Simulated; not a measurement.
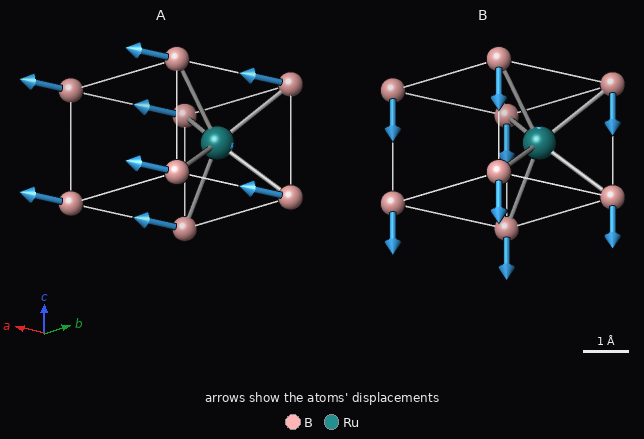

Modes of crystalline BRu (a generated structure), space group P-6m2 (No. 187), at the zone centre (one member of each degenerate set). Displacements are drawn as blue arrows; their common scale and sign are arbitrary. Style: ball-and-stick. Shown: the cell of the calculation, from a free direction.

Level of theory: DFT PBE, scalar-relativistic, plane waves, PAW.

The frequencies depend somewhat on the k-mesh and the smearing.

Which are infrared-active and which Raman-active?

Answer. A is E′, infrared- and Raman-active by symmetry (531 cm⁻¹). B is A₂″, infrared-active by symmetry (527 cm⁻¹). In a metal the free carriers screen the infrared response.

Time and hardware: the PBE phonon run behind this took 2 min on one thread of Intel Xeon 6975P-C (Granite Rapids), with a peak memory of 1.6 GiB. The host was shared, and the program was a development build.
